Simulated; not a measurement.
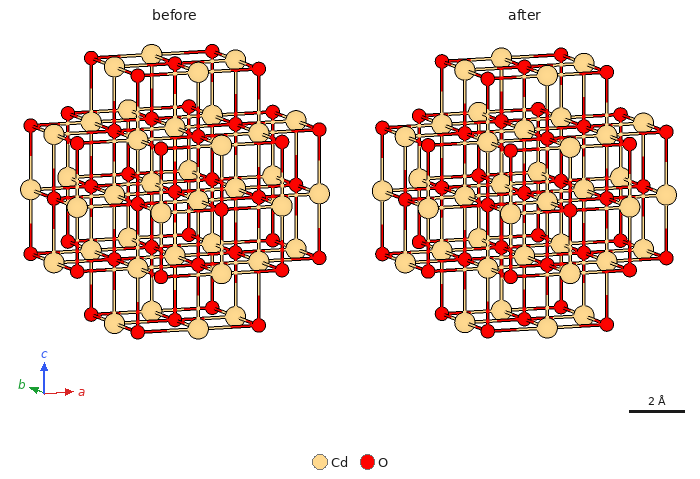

The structure of a crystal of CdO (built on the rocksalt type) before (left) and after (right) a relaxation, at one scale.

The picture is a ball-and-stick view of the conventional cell (4 times the calculation's cell), seen slightly off an axis. Lengths and directions refer to the drawn axes.

Level of theory: DFT, PBEsol, plane waves, PAW.

The input:
```yaml
crystal:
  lattice:
    - [0.0, 2.3840066786, 2.3840066786]
    - [2.3840066786, 0.0, 2.3840066786]
    - [2.3840066786, 2.3840066786, 0.0]
  atoms:
    - { symbol: Cd, position: [0.0, 0.0, 0.0] }
    - { symbol: O, position: [0.5, 0.5, 0.5] }
kpoints:
  mp_grid: { grid: [8, 8, 8] }
hamiltonian:
  xc: pbesol
scf:
  occupations: { method: fermi_dirac, width: 0.02 }
relax:
  f_tol: 0.005
  cell: {}
```

Launched with:
```bash
dft run input.yaml --threads 4 --pin off --max-ram 7372MiB --backend cpu --events-out ev --progress --plain --runs-dir out
```

**What changed between the two?**

After 4 accepted moves (6 points after the start) the energy has fallen by 27.2 meV per cell of the calculation. All forces vanish by symmetry, so only the cell relaxes. Pressure: −6.36 GPa at the start and 0.00 GPa at the end. At 2 points the geometry stayed and the basis and grid were re-selected for the new cell (energy shift of 3.3 meV per cell of the calculation at most each time). No atom moves by more than 0.005 Å relative to the cell. Cell: a = b = c 4.768 → 4.690 Å (−1.6 %). Volume −4.8 %. Among the contacts that change: Cd1–O2 2.384 → 2.345 Å. The space group stays Fm-3m (No. 225). Cost: 2.2 s on 4 threads of Arm Neoverse V1, on a shared host, peak memory 0.3 GiB.
